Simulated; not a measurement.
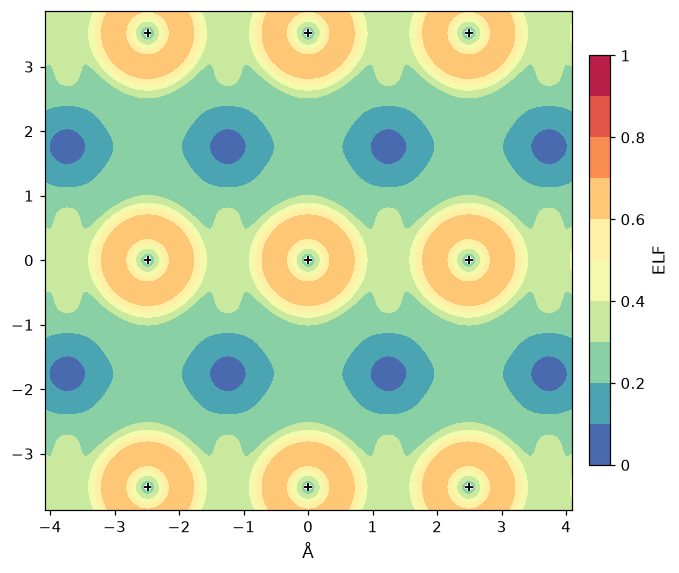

The electron localisation function on a plane through atoms (crosses mark nuclei in the plane).

Computed with DFT, BLYP, plane waves (420 eV) with PAW, scalar-relativistic.

Candidates:
A. Os, a = 2.49 Å, b = 2.49 Å, c = 2.49 Å, α = 90.00°, β = 90.00°, γ = 90.00°. Space group Pm-3m; set up as Os, simple cubic; a generated structure, not necessarily the stable one; changed on purpose from its base cell (volume × 0.88); computed pressure about 41 GPa in this cell; computed without spin polarisation.
B. Te, a = 5.77 Å, b = 5.77 Å, c = 3.06 Å, α = 90.00°, β = 90.00°, γ = 120.00°. Space group P6/mmm; set up as Te, omega (AlB2-type); a generated structure, not necessarily the stable one; changed on purpose from its base cell (volume × 0.88); computed pressure about 6 GPa in this cell.

**Which candidate gave the map?**

Candidate A: Os on the (011) plane of the conventional cell, which holds Os. Os–Os (2.49 Å): the ELF is about 0.35 at the midpoint.

Time and hardware: of two timed runs behind this (BLYP equation of state), the shorter needed 0.97 s of wall time and the longer 3.8 s, on 2 threads of Intel Xeon Platinum 8375C (Ice Lake) or Intel Xeon Platinum 8488C (Sapphire Rapids). The hosts were shared, so the times are rough. The program was a development build.
